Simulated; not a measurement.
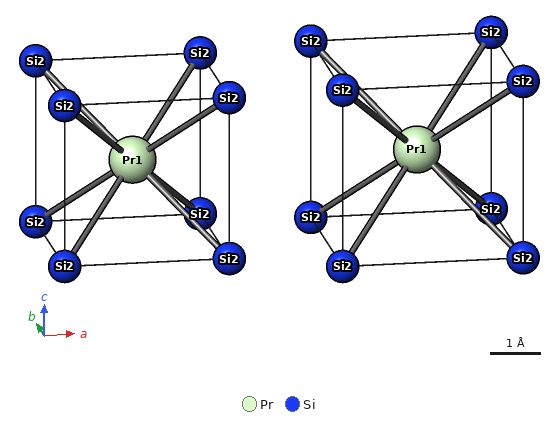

Two geometries of crystalline PrSi (a generated structure, set up in Pm-3m) (coarse preliminary run), drawn at one scale. One is the start of a relaxation, the other its converged end. Style: ball-and-stick. Shown: the cell of the calculation, slightly off an axis.

All numbers below come from DFT PBE, scalar-relativistic, plane waves, PAW; 4f electrons in the core of a trivalent norm-conserving potential. (plane-wave cutoff 660 eV; k-point mesh 6 × 6 × 6; occupations gaussian; smearing width 0.1 eV; no spin polarisation; cell and atoms relaxed; force threshold 0.04 eV/Å; at most 70 steps)

Which of the two is the end point?

The right one is the relaxed one. After 3 accepted moves (4 points after the start) the energy has fallen by 459 meV per atom. All forces vanish by symmetry, so only the cell relaxes. The pressure goes from 30.52 to 0.01 GPa. The SCF was repeated once at an unchanged geometry on a basis and grid sized afresh for the cell, which shifted the energy by 1.7 meV per atom at most. The atoms keep their places relative to the cell (all moves are under 0.005 Å). Cell: a = b = c 3.359 → 3.681 Å (+9.6 %). Volume +31.6 %. Near-neighbour distances that change, for instance: Pr1–Pr1 3.359 → 3.681 Å, Pr1–Si2 2.909 → 3.188 Å. The space group stays Pm-3m (No. 221). The run took 5.7 s on 1 thread of Arm Neoverse V2, on a shared host, peak memory 0.3 GiB.
